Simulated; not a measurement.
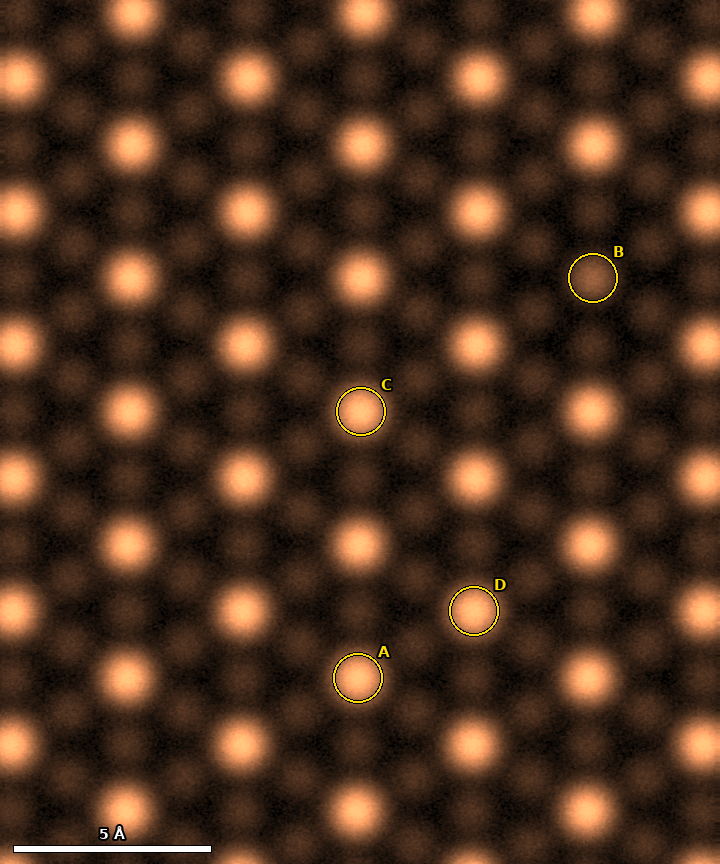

Z-contrast image of NaCoF$_{3}$ (Pm-3m, No. 221) along [111]. The image is simulated as a sum over atoms of Z^1.7, blurred by a 0.94 Å probe (no channelling). The probe carries 25 % of its weight in a tail 2.5 times as wide. The display is stretched by a gamma of 0.65; percentages refer to the linear signal. Shot noise and a slight drift were added.

The sample is 1 repeat (7.2 Å) thick. One point defect was put into the perfect crystal, without relaxing the atoms around it. Brightness is counted from the darkest point of the image. Host structure: coordinates from a relaxation (final pressure about -12 GPa) with DFT, PAW plane waves, lda; the starting structure was generated, so it need not be a known form of this composition.

Question: Which ringed column holds the defect, and does it scatter more or less than its equals?

Answer: B; it scatters less. The column holds 2 atoms (Co + Na) through the sample, and one Co site holds Na (an antisite), so its peak drops to about 35 % of that of its equals.

Run time: the run behind this (10 atoms in its input) took 55 s of wall time on 2 threads of Arm Neoverse V1. The command was `dft run input.yaml --threads 2 --pin off --max-ram 4096MiB --backend cpu --events-out ev --progress --plain --runs-dir out`. The host was shared, and the program was a development build.
